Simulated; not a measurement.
A series of calculations on LaHg2

## 1. Relaxation

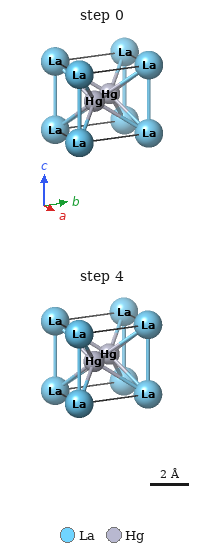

The structure of a crystal of LaHg2 (built on the AlB2 type) before (top) and after (bottom) a relaxation, at one scale.

The picture is a ball-and-stick view of the cell of the calculation, seen slightly off an axis.

Case: volume × 1.040.

Level of theory: DFT PBE, scalar-relativistic, plane waves, PAW.

The input:
```yaml
crystal:
  lattice:
    - [5.1530949094, 0.0, 0.0]
    - [-2.5765474547, 4.4627110996, 0.0]
    - [0.0, 0.0, 3.6517635562]
  atoms:
    - { symbol: La, position: [0.0, 0.0, 0.0] }
    - { symbol: Hg, position: [0.3333333333, 0.6666666667, 0.5] }
    - { symbol: Hg, position: [0.6666666667, 0.3333333333, 0.5] }
basis:
  ecutwfc: 420
  ecutrho_ratio: 4
kpoints:
  mp_grid: { grid: [10, 10, 8] }
hamiltonian:
  xc: pbe
scf:
  occupations: { method: gaussian, width: 0.05 }
output:
  forces: true
  stress: true
  eigenvalues: true
  write_density: true
  write_potential: true
  elf: true
  volumetric_format: npy
relax:
  f_tol: 0.01
  max_steps: 40
  cell: { stress_tol: 0.1, fix: [volume] }
```

Launched with:
```bash
dft run input.yaml --threads 2 --pin off --max-ram 2662MiB --backend cpu --events-out ev --progress --plain --runs-dir out
```

Q: What changed between the two?

A: No atom moves by more than 0.005 Å relative to the cell. The drawn cell changes at constant volume: a = b 5.153 → 5.105 Å (−0.9 %), c 3.652 → 3.720 Å (+1.9 %). Some distances before and after: La1–La1 3.652 → 3.720 Å, Hg2–Hg3 2.975 → 2.948 Å, La1–Hg2 3.491 → 3.485 Å. The space group stays P6/mmm (No. 191). After 3 accepted moves (4 points after the start) the energy has fallen by 0.6 meV per atom. All forces vanish by symmetry, so only the cell relaxes. Pressure: −1.89 GPa at the start and −1.52 GPa at the end. At 1 point the geometry stayed and the basis and grid were re-selected for the new cell (energy shift of less than 0.05 meV per atom at most each time). Cost: 47 s on 2 threads of Arm Neoverse N1 (shared host), peak memory 0.47 GiB.

## 2. Relaxation

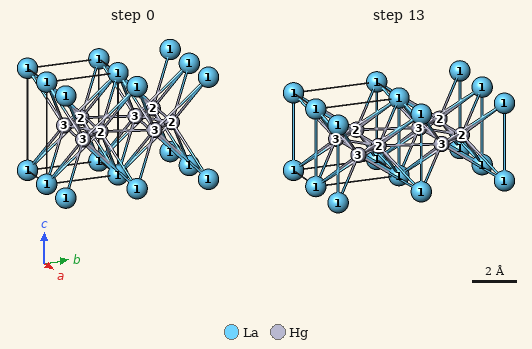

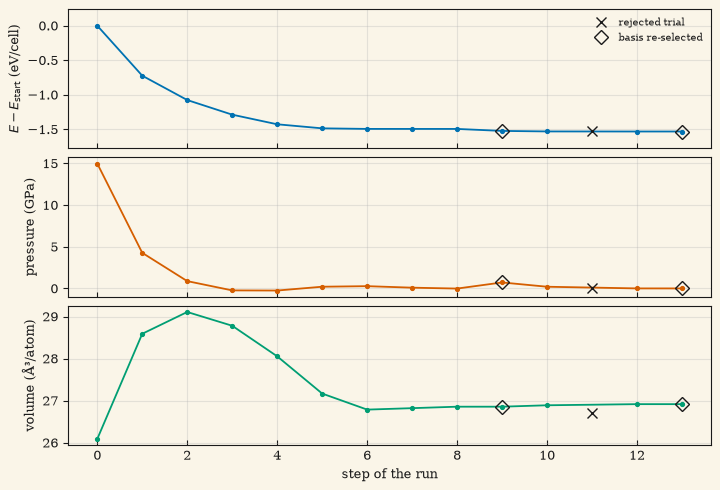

First and last geometry of a relaxation of crystalline LaHg₂ (built on the AlB2 type), with the history of the run. A ball-and-stick model of the cell of the calculation, repeated 2 × 2 × 1 with one cell outlined, seen slightly off an axis.

Level of theory: DFT PBE, scalar-relativistic, plane waves, PAW. Settings: plane-wave cutoff 420 eV; k-point mesh 10 × 10 × 8; occupations gaussian; smearing width 0.05 eV; no spin polarisation; cell and atoms relaxed; force threshold 0.01 eV/Å; at most 60 steps.

Q: Did the run converge, and what did it change?

A: It converged. The energy falls by 1.532 eV per cell of the calculation in 10 accepted moves (13 points after the start). All forces vanish by symmetry, so only the cell relaxes. The pressure goes from 14.98 to 0.01 GPa. The line search rejected the trial step at point 11 of the run, counted from 0. At 2 points the geometry stayed and the basis and grid were re-selected for the new cell (energy shift of 28.8 meV per cell of the calculation at most each time). The atoms keep their places relative to the cell (all moves are under 0.005 Å). Cell: a = b 4.370 → 5.095 Å (+16.6 %), c 4.732 → 3.592 Å (−24.1 %). Volume +3.2 %. Near-neighbour distances that change, for instance: La1–La1 4.732 → 3.592 Å, Hg2–Hg3 2.523 → 2.942 Å, La1–Hg2 3.459 → 3.446 Å. The space group stays P6/mmm (No. 191). Cost: 2.2 min on 2 threads of Arm Neoverse N1 (shared host), peak memory 0.47 GiB.

## 3. A change

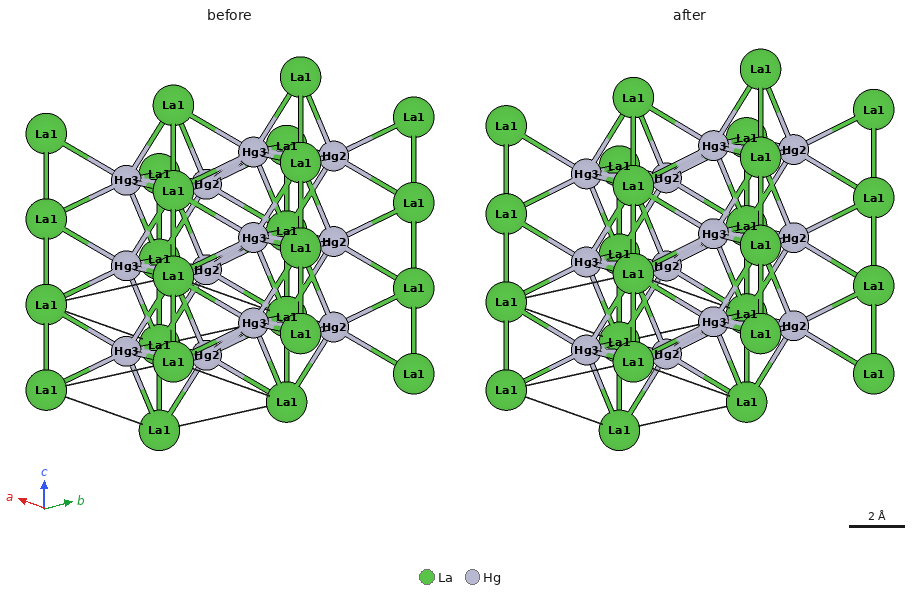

Left: crystalline LaHg2 (built on the AlB2 type). Right: the same structure after one change, at the same scale. The picture is a ball-and-stick view of the cell of the calculation, repeated 1 × 2 × 3 with one cell outlined, seen from a free direction.

Theory: DFT PBE, scalar-relativistic, plane waves, PAW. (plane-wave cutoff 420 eV; k-point mesh 10 × 10 × 8; occupations gaussian; smearing width 0.05 eV; no spin polarisation)

What was changed?

Answer. The cell is strained by +3.0 % along c and none across it (volume +3.0 %), the atoms keeping their fractional coordinates. No relaxation follows.

And its effect?

Answer. It costs 3.8 meV per atom. Pressure: 0.0 GPa before, −1.1 GPa after. The principal stresses (compression positive) are −1.2 GPa along c and −1.0 GPa across it. All forces vanish by symmetry. Near-neighbour distances before and after: La–La 3.592 → 3.700 Å, Hg–La 3.446 → 3.475 Å. The space group stays P6/mmm (No. 191).
